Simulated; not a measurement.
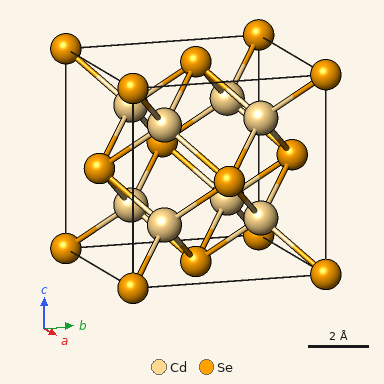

The image is a ball-and-stick drawing of a crystal, viewed slightly off an axis. The conventional unit cell is drawn as a box. Cell: a = 6.92 Å, b = 6.92 Å, c = 6.92 Å, α = 90.00°, β = 90.00°, γ = 90.00°.

The cell started as a structure type filled with these elements by a generator (whether the compound takes this form wasn't checked). Earlier steps of the study may have refined or changed the cell and positions. A calculation with the program used it as input.

Question: In words:

Answer: The material is Cd2Se. The atoms follow space group Fm-3m (No. 225); the Bravais lattice is face-centred cubic. In terms of structure types, this is antifluorite. There are 12 atoms in the cell: 8 Cd, 4 Se. About every Cd there are four Se in a tetrahedral arrangement at about 3.0 Å. The Se atoms are each bonded to eight Cd in a cubic arrangement at about 3.0 Å. The bonds build a three-dimensional framework.

Run with DFT PBE, scalar-relativistic, plane waves, PAW and these settings: wavefunction cutoff 420 eV, k-points about 0.13 Å⁻¹ apart, Gaussian smearing of 0.1 eV, no spin polarisation.

Question: What is the electronic character?

Answer: No gap: in this calculation bands cross the Fermi level.

Question: List the Bader charges.

Answer: Cd +0.35 e; Se -0.69 e.

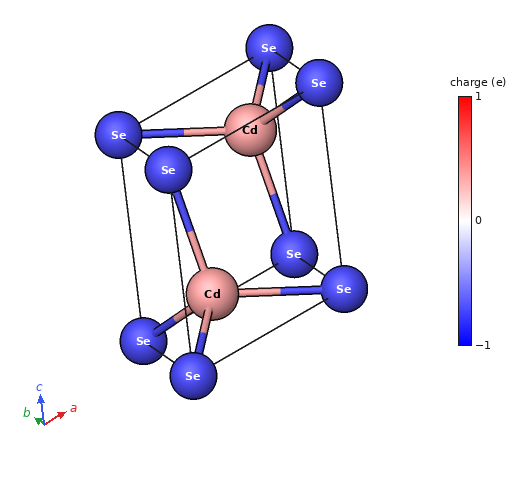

The atoms coloured by those charges. The run's cell of 3 atoms is drawn, so axes and origin can differ from the first picture.

Question: Is the structure relaxed at this level of theory?

Answer: Yes. All forces vanish to within 0.01 eV/Å. The pressure is 0.0 GPa, close to zero.

Run time: the PBE single point behind this (3 atoms in its input) needed 34 s (wall time) on one thread of Arm Neoverse V2, with a peak memory of 0.49 GiB. The command was `dft run input.yaml --threads 1 --pin off --max-ram 2560MiB --backend cpu --events-out ev --progress --plain --runs-dir out`. The host was shared, and the program was a development build.
